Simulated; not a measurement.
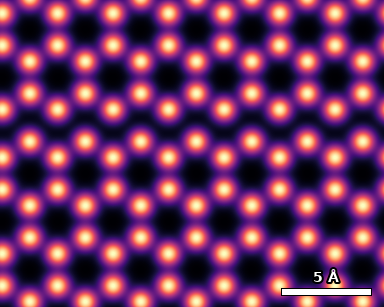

Z-contrast image of BP (P6_3mc, No. 186) along [001]. Simulation: incoherent imaging, intensity Z^1.6 per atom, probe width 1.02 Å, thin sample. The probe carries 25 % of its weight in a tail 2.5 times as wide. The display is stretched by a gamma of 0.8; percentages refer to the linear signal.

One planar defect was built into the perfect crystal by geometry alone, without relaxation. Host structure: the geometry relaxed with the program, DFT PBEsol, scalar-relativistic, plane waves, PAW; the starting structure was generated, so it need not be a known form of this composition.

Q: Where does the periodic pattern break, and how?

A planar fault (a stacking fault or antiphase boundary) runs horizontally about 7 Å below the top edge. The part above it is shifted along the boundary by 1/2 of the 3.18 Å repeat of the rows (1.6 Å to the right, the same as to the left); both parts keep the same orientation.

Time and hardware: the PBEsol cell relaxation behind this (4 atoms in its input) took 19 s of wall time on one thread of Intel Xeon Platinum 8488C (Sapphire Rapids), with a peak memory of 0.41 GiB. The host was shared, so the time is rough. The program was a development build.
